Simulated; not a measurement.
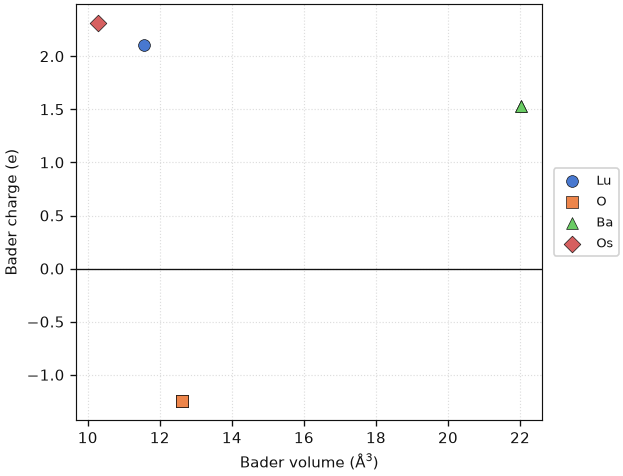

What does the plot show?

Bader charges of the atoms (positive: electrons lost), against the volumes of their basins. System: Ba2LuOsO6, space group Fm-3m (No. 225), 10 atoms in the cell, a structure borrowed from another compound. Computed with an electronic-structure code: DFT with PBE, PAW plane waves, Ueff = 2.83 eV on Os d, spin-polarised, 5×5×5 k mesh.

The Bader charges are Os +2.31 e, Lu +2.11 e, Ba +1.53 e and O −1.25 e. Summed over the cell, Ba gives up most (3.1 e) and O takes most (7.5 e). Ba has the largest basins, 22.0 Å³ on average, and Os the smallest, 10.3 Å³.

The structure was built from a prototype or by substitution, so it need not be a known phase. The atoms aren't at rest in this cell (largest force 1.3 eV/Å), so the relaxed material can differ. The cell is at 7 GPa in this functional. Spin-orbit coupling is left out, which matters for Os and Lu.

Cost: the run behind this (10 atoms in its input) took 39 s of wall time on 2 threads (processor not recorded). The program was a development build.
